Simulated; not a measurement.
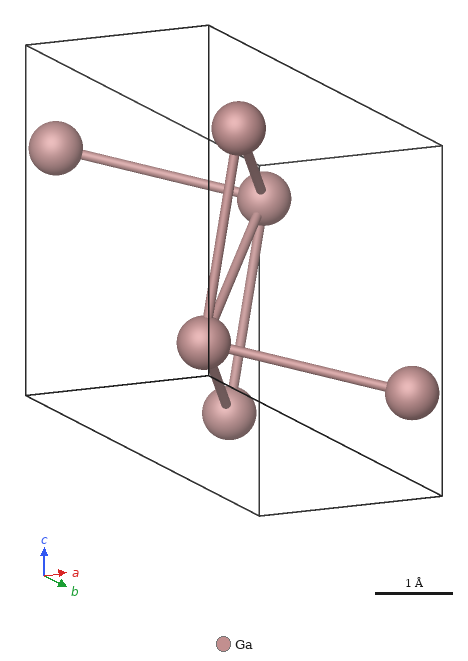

Lattice vibrations of crystalline Ga (a generated structure), space group C2/c (No. 15), at the zone centre. A ball-and-stick model of the conventional cell (2 times the calculation's cell), seen from a free direction. Lengths and directions refer to the drawn axes.

Computed with DFT PBE, scalar-relativistic, plane waves, PAW. Set-up: plane-wave cutoff 420 eV; k-point mesh 20 × 20 × 12; occupations fermi dirac; smearing width 0.15 eV; no spin polarisation.

The frequencies depend somewhat on the k-mesh and the smearing.

### Give the spectrum at this point.

The calculation's cell holds 2 atoms, so there are 3 optical modes, in 3 levels. The optical modes span 2B_g + A_g. No level is unstable.

| level | symmetry | frequency (cm⁻¹) | activity |
| --- | --- | --- | --- |
| 1 | B_g | 31 | Raman-active |
| 2 | A_g | 49 | Raman-active |
| 3 | B_g | 156 | Raman-active |

The modes drawn as arrows:

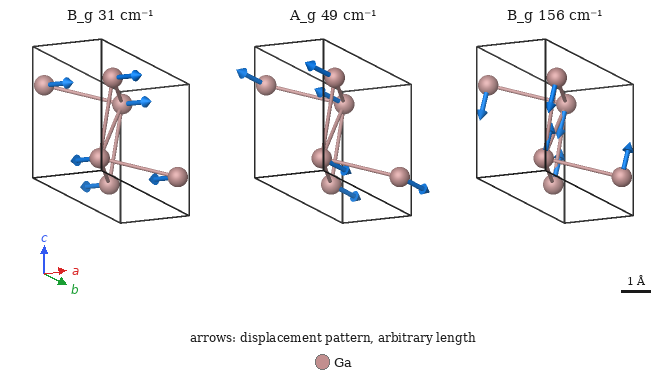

Timing: the PBE phonon run behind this took 7.8 min on one thread of Arm Neoverse V1, with a peak memory of 2 GiB. Command: `dft run input.yaml --threads 1 --pin off --max-ram 2560MiB --backend cpu --events-out ev --progress --plain --runs-dir out`. The host was shared, so the time is rough. The program was a development build.
